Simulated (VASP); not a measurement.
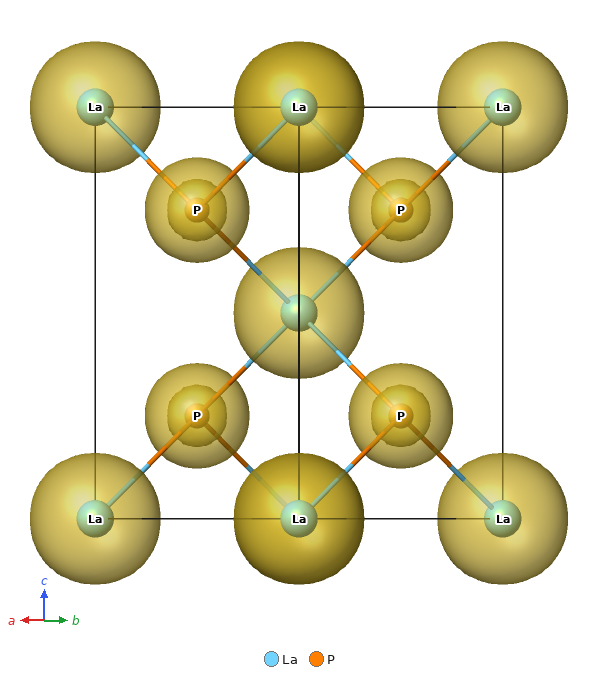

Figure. LaP. Isosurface of the valence electron density at 0.6 e/Å³ (yellow), seen along [110]. Sticks mark near contacts.

Space group I-4m2; started from the zincblende prototype, which need not be the ambient phase; changed on purpose from its base cell (uniaxial x strain +1.0%).

Level of theory: VASP, DFT, PBE, plane waves, PAW.

The density is the valence pseudo-density of a PAW calculation; it isn't the true density close to the nuclei.

Question: How is the density connected at this value?

Answer: At this value the density breaks into separate islands; it holds about 50 % of the electrons treated as valence. It bridges none of the near contacts. It is pinched off along the sampled La–P (2.88 Å) contacts. On the grid the lowest density along these lines, outside the cores, is 0.3 e/Å³ (La–P, 2.88 Å).

Question: Does the calculation give a band gap?

Answer: It is gapped, with a Kohn–Sham gap of 1.5 eV at the computed k-points (the band edges may lie off the mesh, which would make the gap smaller).

Timing: the PBE single point behind this (2 atoms in its input) took 42 s on one MPI rank of Intel Xeon Platinum 8488C. Launch command: `mpirun -np 1 vasp_std`. The host was shared with other jobs, which can slow a run.
